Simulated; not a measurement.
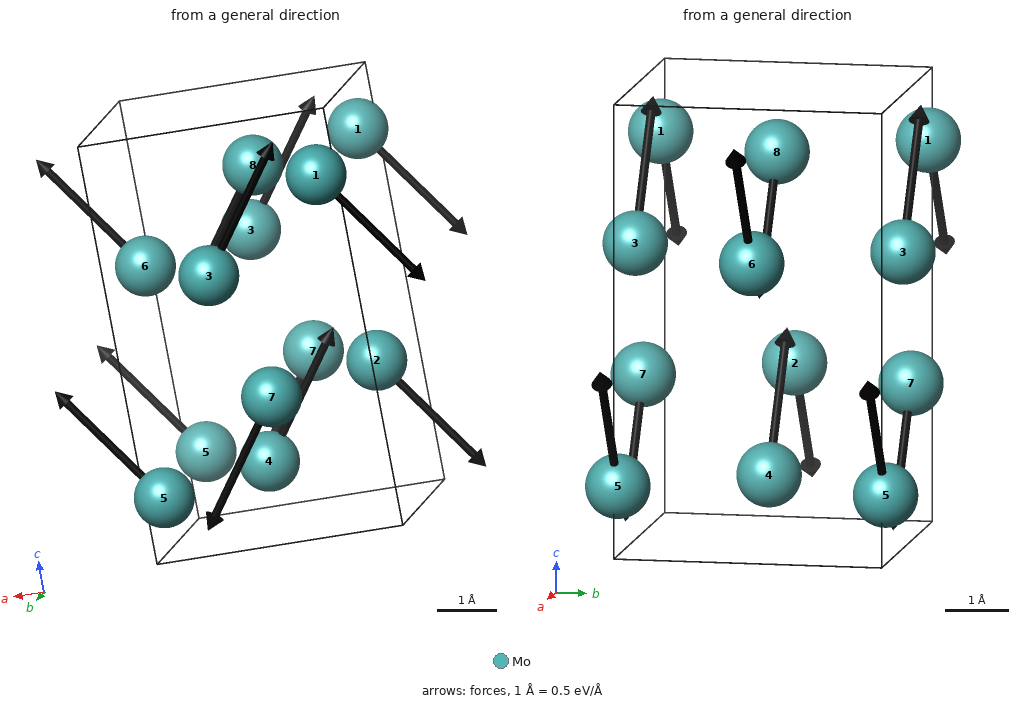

Spheres-only drawing of the structure, looking from two general directions. The cell (the run's own, in a reduced setting) is outlined; an atom on or near a face, edge or corner is repeated at each equivalent position. The arrows are the computed forces on the atoms.

System: Mo. Electronic-structure method: DFT, PAW plane waves, PBE. Parameters: wavefunction cutoff 420 eV, k-points about 0.29 Å⁻¹ apart, Fermi-Dirac smearing of 0.1 eV, spinor wavefunctions.

> Is the structure at a minimum of the energy?

No. The atoms still feel forces of up to about 1.1 eV/Å, far above a usual threshold of 0.01 to 0.03 eV/Å.

Where the cell comes from: a generated cell, made by putting these elements into a known structure type (the compound may or may not exist in this form). No relaxation was applied. A calculation with the program used it as input.

Cost: the run behind this (8 atoms in its input) took 2.8 min on 4 threads (processor not recorded). The program was a development build.
